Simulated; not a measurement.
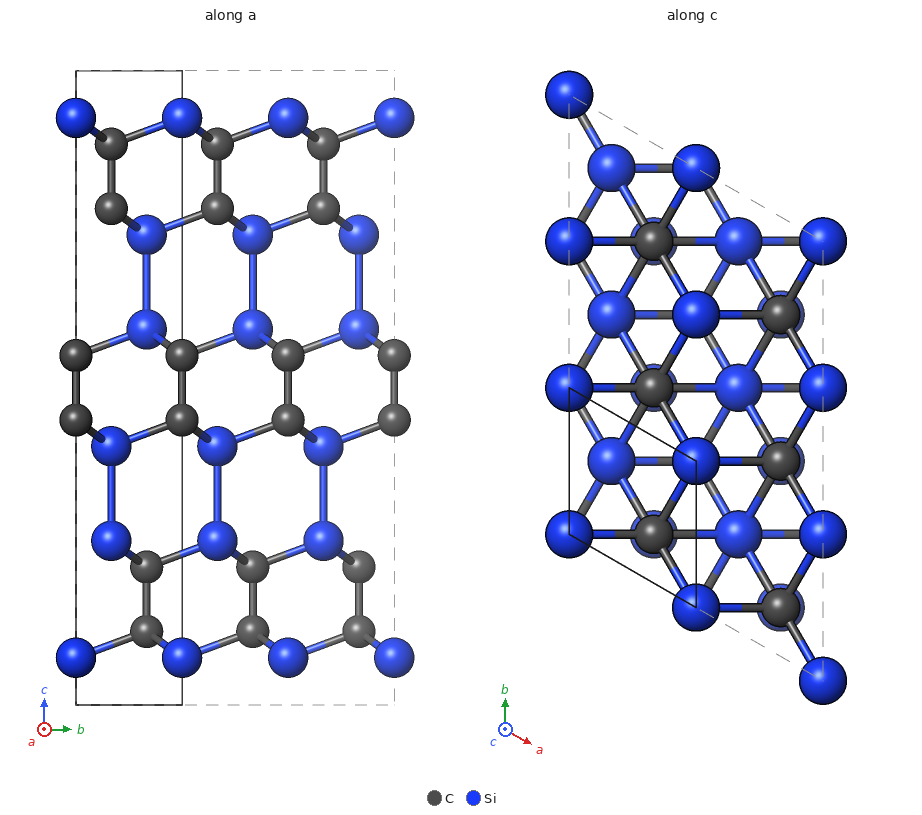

Crystal structure, ball-and-stick style, seen along the a axis and along the c axis. The conventional unit cell (solid box) is repeated to 2×3×1 cells.

SiC, space group R-3m (No. 166), a = 3.08 Å, b = 3.08 Å, c = 15.96 Å, α = 90.00°, β = 90.00°, γ = 120.00°.

All computed values are from G0W0 on HSE06, plane waves, PAW. Settings: a cutoff energy of 420 eV, k-points about 0.40 Å⁻¹ apart, no spin polarisation.

> Classify it as metallic or gapped, with the value.

A semiconductor with a GW gap of 1.46 eV on the k-mesh; by the Kohn–Sham levels that the GW step starts from, with a gap of 1.26 eV, indirect; the smallest direct gap is 2.64 eV.

Provenance: a structure type filled with these elements by a generator (whether the compound takes this form wasn't checked). Earlier steps of the study may have refined or changed the cell and positions. A calculation with the program used it as input.

Time and hardware: the run behind this (4 atoms in its input) took 6.4 min of wall time on 2 threads of Arm Neoverse V1, with a peak memory of 1.4 GiB. The host was shared with other jobs. The program was a development build.
